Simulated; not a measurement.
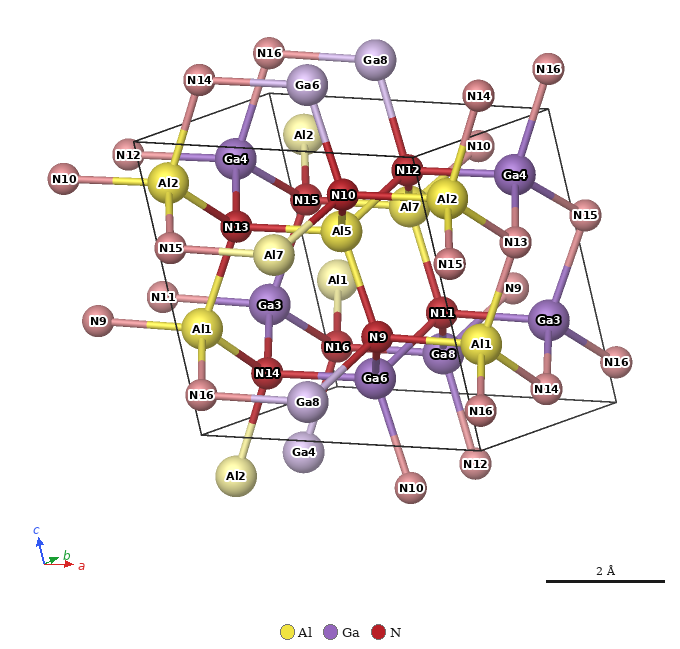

**Figure 1.** The structure as given in the input (ball-and-stick view of the cell of the calculation, seen slightly off an axis; neighbours outside the cell are drawn fainter; atoms are numbered from 1 in the order of the input).

## Two runs on AlGaN$_{2}$

System: AlGaN$_{2}$ (16 atoms in the cell).
Method of the first run: DFT PBEsol, scalar-relativistic, plane waves, PAW, no spin polarisation.

The structure was built on a prototype by a generator; it need not be a known phase. Text and figures count atoms from 1; the logs count them from 0 in places.

### The input, the first run
```yaml
crystal:
  lattice:
    - [-0.00272178, 0.0, -5.0950598127]
    - [3.144742979, 5.4504327101, 0.0016756829]
    - [3.144742979, -5.4504327101, 0.0016756829]
  atoms:
    - { symbol: Al, position: [0.0020994909, 0.1681392703, 0.3352313376] }
    - { symbol: Al, position: [0.0022562282, 0.1664762979, 0.8319380402] }
    - { symbol: Ga, position: [0.0013363267, 0.6670113819, 0.3346862667] }
    - { symbol: Ga, position: [0.0012676568, 0.6653136498, 0.8313260088] }
    - { symbol: Al, position: [0.5022562282, 0.3319380402, 0.6664762979] }
    - { symbol: Ga, position: [0.5012676568, 0.3313260088, 0.1653136498] }
    - { symbol: Al, position: [0.5020994909, 0.8352313376, 0.6681392703] }
    - { symbol: Ga, position: [0.5013363267, 0.8346862667, 0.1670113819] }
    - { symbol: "N", position: [0.6296968446, 0.1707749342, 0.3405768671] }
    - { symbol: "N", position: [0.6278361518, 0.1635634583, 0.8264455297] }
    - { symbol: "N", position: [0.6187806669, 0.6695033519, 0.3398088275] }
    - { symbol: "N", position: [0.6167266342, 0.6629028812, 0.826301897] }
    - { symbol: "N", position: [0.1278361518, 0.3264455297, 0.6635634583] }
    - { symbol: "N", position: [0.1167266342, 0.326301897, 0.1629028812] }
    - { symbol: "N", position: [0.1296968446, 0.8405768671, 0.6707749342] }
    - { symbol: "N", position: [0.1187806669, 0.8398088275, 0.1695033519] }
basis:
  ecutwfc: 420
kpoints:
  mp_grid: { grid: [6, 4, 4] }
  band_path: { path: [[0.0, 0.0, 0.0], [0.05, 0.0, 0.0]], npoints: 1 }
hamiltonian:
  xc: pbesol
scf:
  occupations: { method: gaussian, width: 0.02 }
  n_extra_bands: 11
output:
  forces: true
  stress: true
  eigenvalues: true
  write_density: true
  write_potential: true
  elf: true
  volumetric_format: npy
```

Launched with:
```bash
dft run input.yaml --threads 4 --pin off --max-ram 10240MiB --backend cpu --events-out ev --progress --plain --runs-dir out
```

Hardware: 4 threads of Intel Xeon (Granite Rapids), 32 GiB of memory available, shared host.

### Output, shortened to warnings, some set-up lines, iterations and results (the first run)
```
Basis set: ecut = 420 eV, 3413 PW (Γ), exchange–correlation on 72×90×90 points (8 copies of the dense FFT grid, shifted against one another)
Symmetry: 2 space group operations
k-points: 34 of 96 (time reversal used)
Initial density: superposition of atomic densities (neutral atoms: chi_scale 0, normalization atom), corrected by the library's trained network
[...]
SCF iter   1: F=—  HF=-20115.223151 eV  |F-HF|=—  |Δ(HF+E_count)|=         —  Δρ=1.17e-2  dr2=2.42e-1  ethr=1.77e-3  ⟨swp⟩=6.7  Hψ=9338  notcnv=0  defer=7
SCF iter   2: F=—  HF=-20115.153794 eV  |F-HF|=—  |Δ(HF+E_count)|=   6.94e-2  Δρ=1.85e-3  dr2=6.51e-3  ethr=2.33e-4  ⟨swp⟩=2.0  Hψ=3462  notcnv=0  defer=153
SCF iter   3: F=—  HF=-20115.152715 eV  |F-HF|=—  |Δ(HF+E_count)|=   1.08e-3  Δρ=9.22e-4  dr2=1.46e-3  ethr=6.26e-6  ⟨swp⟩=3.0  Hψ=3067  notcnv=0  defer=153
SCF iter   4: F=—  HF=-20115.152509 eV  |F-HF|=—  |Δ(HF+E_count)|=   2.06e-4  Δρ=1.84e-4  dr2=6.08e-5  ethr=1.40e-6  ⟨swp⟩=2.0  Hψ=2786  notcnv=0  defer=153
SCF iter   5: F=—  HF=-20115.152282 eV  |F-HF|=—  |Δ(HF+E_count)|=   2.27e-4  Δρ=1.01e-4  dr2=1.36e-5  ethr=5.85e-8  ⟨swp⟩=2.0  Hψ=3749  notcnv=0  defer=153
SCF iter   6: F=—  HF=-20115.152283 eV  |F-HF|=—  |Δ(HF+E_count)|=   4.88e-7  Δρ=3.21e-5  dr2=2.00e-6  ethr=1.31e-8  ⟨swp⟩=2.8  Hψ=4326  notcnv=0  defer=153
SCF iter   7: F=—  HF=-20115.152283 eV  |F-HF|=—  |Δ(HF+E_count)|=   7.62e-8  Δρ=9.75e-6  dr2=1.53e-7  ethr=1.92e-9  ⟨swp⟩=2.0  Hψ=2791  notcnv=0  defer=153
SCF iter   8: F=-20115.152283 eV  HF=-20115.152283 eV  |F-HF|=3.19e-9  |Δ(HF+E_count)|=   5.75e-9  Δρ=2.33e-6  dr2=8.45e-9  ethr=9.62e-11  ⟨swp⟩=13.9  Hψ=14033  notcnv=0
SCF 1 converged in 8 iterations: F = -20115.152283 eV  dr2 = 8.45e-9
NSCF: frozen V_eff on 2 k-points
SCF converged after 8 iterations
Free energy (F): -20115.152283 eV
Harris-Foulkes:  -20115.152283 eV  (|F-HF|=3.19e-9)
Internal energy: -20115.152283 eV  (E = F + TS)
E sigma→0 (E₀):  -20115.152283 eV
Fermi energy:    9.795091 eV
--- Per-component energies (eV) ---
  E_band       = -5.215178
  E_kinetic    = 1621.778753
  E_local      = -10090.666519  (includes V_loc(G=0)·N_el)
  E_nonlocal   = 2125.054391
  E_hartree    = 4573.230460
  E_xc         = -913.433438
  E_vxc        = -965.236053  (∫ρ·V_xc dr)
  E_paw        = -10615.434937  (= ΣΔE_a)
  E_vpaw       = -1842.606273  (= ΣTr[D̂ρ^β])
  E_aug_tail   = 0.000533  (compensation charges beyond the density's cutoff)
  E_ewald      = -6819.434785
  E_core_change = 3.753258  (= ΣΔE_core)
  E_smearing   = -0.000000  (= −TS)
  E_closure    = -0.000000  (closes the sum)
  Σ components = -20115.152283   (vs F -20115.152283, Δ=0.00e0)
--- Forces (eV/Å), atoms counted from 1 ---
  atom   1  Al     0.00067435     0.00152632     0.00356086
  atom   2  Al     0.00206843    -0.00070035     0.00206685
  atom   3  Ga    -0.00336626     0.00049969     0.00028843
  atom   4  Ga     0.00056594    -0.00044364    -0.00037062
  atom   5  Al     0.00206843     0.00070035     0.00206685
  atom   6  Ga     0.00056594     0.00044364    -0.00037062
  atom   7  Al     0.00067435    -0.00152632     0.00356086
  atom   8  Ga    -0.00336626    -0.00049969     0.00028843
  atom   9  N     -0.00037554     0.00157500    -0.00370395
  atom  10  N      0.00057888    -0.00062446    -0.00272818
  atom  11  N     -0.00102936     0.00145320    -0.00024393
  atom  12  N      0.00088691    -0.00077244     0.00114852
  atom  13  N      0.00057888     0.00062446    -0.00272818
  atom  14  N      0.00088691     0.00077244     0.00114852
  atom  15  N     -0.00037554    -0.00157500    -0.00370395
  atom  16  N     -0.00102936    -0.00145320    -0.00024393
  max |Σ_I F_I| component: 3.60e-5 eV/Å
--- Stress (GPa, compression-positive) ---
        0.000745       0.000000       0.002490
        0.000000       0.000512       0.000000
        0.002487       0.000000       0.000376
  P = ⅓ Tr σ = 0.0005 GPa (0.005 kbar)
```

For the second run the input was changed thus:
```diff
-  ecutwfc: 420
+  ecutwfc: 500
-  xc: pbesol
+  xc: r2scan
```

What does this change do to the results?

The total energies belong to different methods, so their difference says nothing on which is more stable or more accurate. The gap on the mesh goes from 2.94 to 3.51 eV. The pressure goes from 0.00 to −0.56 GPa. The largest force goes from 0.004 to 0.076 eV/Å. The functional changes from PBEsol to r2SCAN. The number of SCF iterations is the same. The plane waves at Γ go from 3413 to 4447. On the same kind of shared host the second run took about 1.9 times as long.

### Output, shortened to warnings, some set-up lines, iterations and results (the second run)
```
Basis set: ecut = 500 eV, 4447 PW (Γ), exchange–correlation on 160×192×192 points (64 copies of the dense FFT grid, shifted against one another)
Symmetry: 2 space group operations
k-points: 34 of 96 (time reversal used)
Initial density: superposition of atomic densities (neutral atoms: chi_scale 0, normalization atom), corrected by the library's trained network
[...]
SCF iter   1: F=—  HF=-20419.027129 eV  |F-HF|=—  |Δ(HF+E_count)|=         —  Δρ=9.88e-3  dr2=9.54e-2  dr2_τ=9.93e-1  ethr=1.77e-3  ⟨swp⟩=6.7  Hψ=9385  notcnv=0  defer=11
SCF iter   2: F=—  HF=-20419.433775 eV  |F-HF|=—  |Δ(HF+E_count)|=   4.07e-1  Δρ=5.36e-3  dr2=3.77e-2  dr2_τ=7.85e-4  ethr=9.18e-5  ⟨swp⟩=3.0  Hψ=4691  notcnv=0  defer=153
SCF iter   3: F=—  HF=-20419.429169 eV  |F-HF|=—  |Δ(HF+E_count)|=   4.61e-3  Δρ=3.10e-3  dr2=8.68e-3  dr2_τ=4.72e-4  ethr=3.63e-5  ⟨swp⟩=2.5  Hψ=3488  notcnv=0  defer=153
SCF iter   4: F=—  HF=-20419.428375 eV  |F-HF|=—  |Δ(HF+E_count)|=   7.94e-4  Δρ=3.18e-4  dr2=1.70e-4  dr2_τ=7.00e-5  ethr=8.35e-6  ⟨swp⟩=3.0  Hψ=3950  notcnv=0  defer=153
SCF iter   5: F=—  HF=-20419.428410 eV  |F-HF|=—  |Δ(HF+E_count)|=   3.50e-5  Δρ=1.51e-4  dr2=2.30e-5  dr2_τ=3.17e-6  ethr=1.63e-7  ⟨swp⟩=2.0  Hψ=3748  notcnv=0  defer=153
SCF iter   6: F=—  HF=-20419.428336 eV  |F-HF|=—  |Δ(HF+E_count)|=   7.48e-5  Δρ=4.99e-5  dr2=5.08e-6  dr2_τ=5.73e-7  ethr=2.22e-8  ⟨swp⟩=2.0  Hψ=3568  notcnv=0  defer=153
SCF iter   7: F=—  HF=-20419.428335 eV  |F-HF|=—  |Δ(HF+E_count)|=   6.55e-7  Δρ=1.52e-5  dr2=4.40e-7  dr2_τ=4.44e-8  ethr=4.89e-9  ⟨swp⟩=2.0  Hψ=3090  notcnv=0  defer=153
SCF iter   8: F=-20419.428335 eV  HF=-20419.428335 eV  |F-HF|=2.36e-8  |Δ(HF+E_count)|=   5.70e-9  Δρ=5.17e-6  dr2=5.21e-8  dr2_τ=3.48e-9  ethr=9.62e-11  ⟨swp⟩=15.3  Hψ=15725 …
SCF 1 converged in 8 iterations: F = -20419.428335 eV  dr2 = 5.21e-8
NSCF: frozen V_eff on 2 k-points
SCF converged after 8 iterations
Free energy (F): -20419.428335 eV
Harris-Foulkes:  -20419.428335 eV  (|F-HF|=2.36e-8)
Internal energy: -20419.428335 eV  (E = F + TS)
E sigma→0 (E₀):  -20419.428335 eV
Fermi energy:    9.938591 eV
--- Per-component energies (eV) ---
  E_band       = -50.010404
  E_kinetic    = 1630.164483
  E_local      = -10111.588168  (includes V_loc(G=0)·N_el)
  E_nonlocal   = 2123.090278
  E_hartree    = 4603.270372
  E_xc         = -882.319600
  E_vxc        = -1050.934554  (∫ρ·V_xc dr)
  E_paw        = -10959.521656  (= ΣΔE_a)
  E_vpaw       = -1904.238915  (= ΣTr[D̂ρ^β])
  E_aug_tail   = -0.000031  (compensation charges beyond the density's cutoff)
  E_vtau       = 56.945800  (kinetic-family band-sum trace: ∫τ·v_τ [+ j·A + Jᵃ·Aᵃ] dr)
  E_ewald      = -6819.434785
  E_core_change = -3.089228  (= ΣΔE_core)
  E_smearing   = -0.000000  (= −TS)
  E_closure    = 0.000000  (closes the sum)
  Σ components = -20419.428335   (vs F -20419.428335, Δ=0.00e0)
--- Forces (eV/Å), atoms counted from 1 ---
  atom   1  Al    -0.01656366    -0.00375542     0.01402525
  atom   2  Al    -0.00643309    -0.01188265    -0.00067402
  atom   3  Ga     0.00058061     0.00462092    -0.00350098
  atom   4  Ga     0.00938939     0.00193014    -0.01255851
  atom   5  Al    -0.00643309     0.01188265    -0.00067402
  atom   6  Ga     0.00938939    -0.00193014    -0.01255851
  atom   7  Al    -0.01656366     0.00375542     0.01402525
  atom   8  Ga     0.00058061    -0.00462092    -0.00350098
  atom   9  N      0.05253651    -0.03123658    -0.04447764
  atom  10  N     -0.04852006     0.02652504    -0.02429104
  atom  11  N      0.05864483    -0.03060541     0.02787463
  atom  12  N     -0.04963818     0.02972470     0.04395354
  atom  13  N     -0.04852006    -0.02652504    -0.02429104
  atom  14  N     -0.04963818    -0.02972470     0.04395354
  atom  15  N      0.05253651     0.03123658    -0.04447764
  atom  16  N      0.05864483     0.03060541     0.02787463
  max |Σ_I F_I| component: 7.02e-4 eV/Å
--- Stress (GPa, compression-positive) ---
       -0.530572       0.000000      -0.017907
        0.000000      -0.590405       0.000000
       -0.017899       0.000000      -0.567180
  P = ⅓ Tr σ = -0.5627 GPa (-5.627 kbar)
```

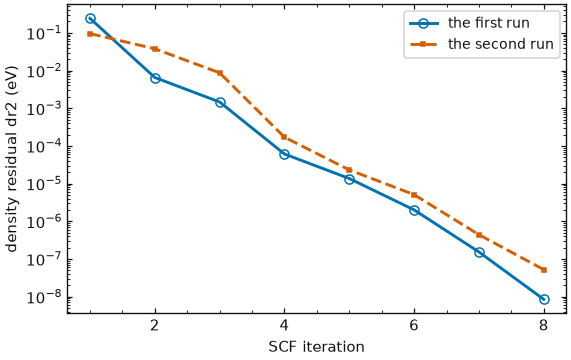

**Figure 2.** Convergence of the two runs: density residual dr2 against the SCF iteration. The first run takes 8 iterations in all, and the second run takes 8.

### The two runs side by side

| quantity | the first run | the second run |
| --- | --- | --- |
| outcome | converged | converged |
| free energy per atom (eV) | −1257.1970 | −1276.2143 |
| gap on the mesh (eV) | 2.94 | 3.51 |
| pressure (GPa) | 0.00 | −0.56 |
| largest force (eV/Å) | 0.004 | 0.076 |
| SCF iterations | 8 | 8 |
| irreducible k-points | 34 | 34 |
| plane waves at Γ | 3413 | 4447 |
| wall time (shared host) | 5.7 s | 11 s |
